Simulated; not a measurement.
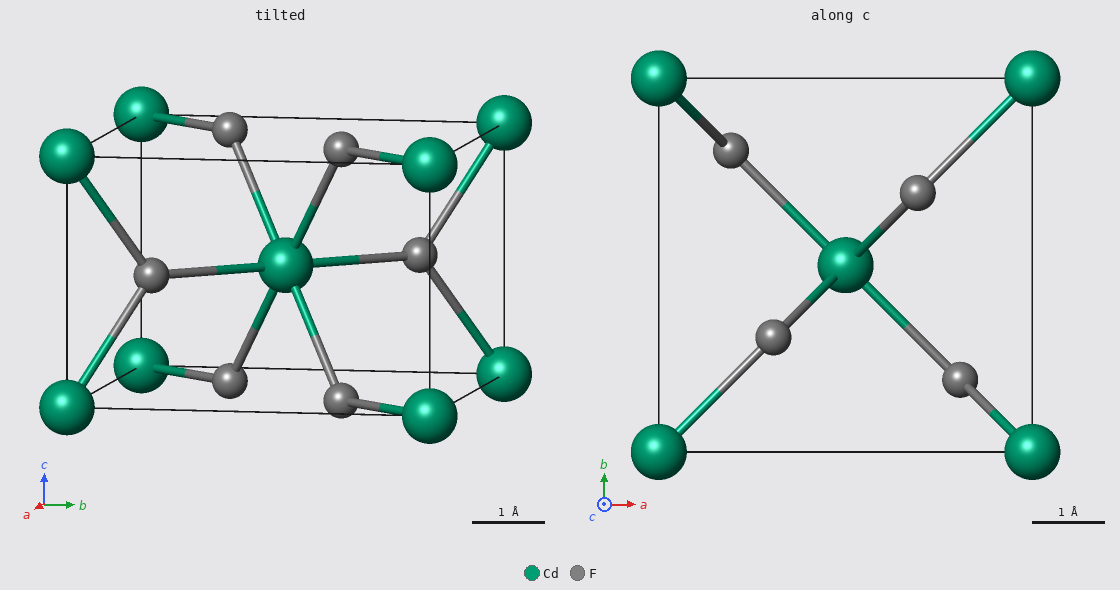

Structure drawing (ball-and-stick), viewed slightly off an axis and along the c axis. The edges of the conventional unit cell are marked. Cell: a = 5.20 Å, b = 5.20 Å, c = 3.55 Å, α = 90.00°, β = 90.00°, γ = 90.00°.

Origin of the cell: a generated cell, made by putting these elements into a known structure type (the compound may or may not exist in this form). Atoms and cell were optimised with DFT, PAW plane waves, PBE.

Summary of the structure:

Answer. It has the composition CdF2. The structure has P4_2/mnm (No. 136) symmetry and a primitive tetragonal lattice. Prototype: rutile. Atoms per cell: 6 (2 Cd, 4 F). Cd is surrounded by six F in a distorted octahedral arrangement at about 2.3 Å. The coordination shell of F holds three Cd at about 2.3 Å. The bonds build a three-dimensional framework.

Theory: DFT, PAW plane waves, PBE. Numerical settings: a kinetic-energy cutoff of 420 eV, a 6×6×8 k-point grid, Gaussian smearing of 0.083 eV, no spin polarisation.

How large a gap does the method give, if there is one?

Answer. A semiconductor at this level, with a gap of 2.92 eV on the k-mesh.

How charged are the atoms, by the Bader scheme?

Answer. Cd +1.46 e; F -0.73 e.

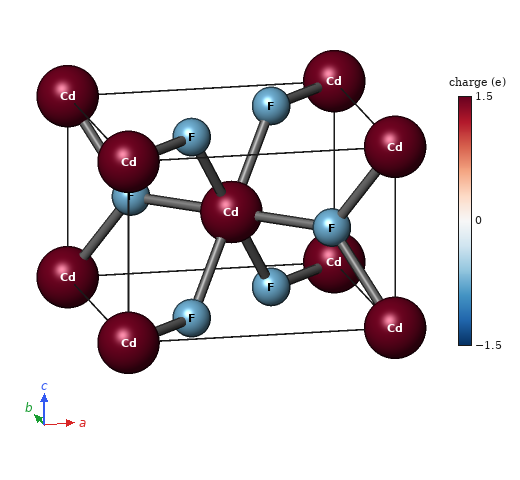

The atoms coloured by those charges. The run's cell of 6 atoms is drawn.

Do the forces and the stress vanish for this geometry?

Answer. Yes. All forces vanish to within 0.01 eV/Å. The pressure is 0.0 GPa, close to zero.

A run of the calculation behind this (6 atoms in its input) needed 37 s on 2 threads of Intel Xeon 6975P-C (Granite Rapids), with a peak memory of 0.49 GiB. Command: `dft run input.yaml --threads 2 --pin off --max-ram 3584MiB --backend cpu --events-out ev --progress --plain --runs-dir out`. The host was shared, so the time is rough. The program was a development build.
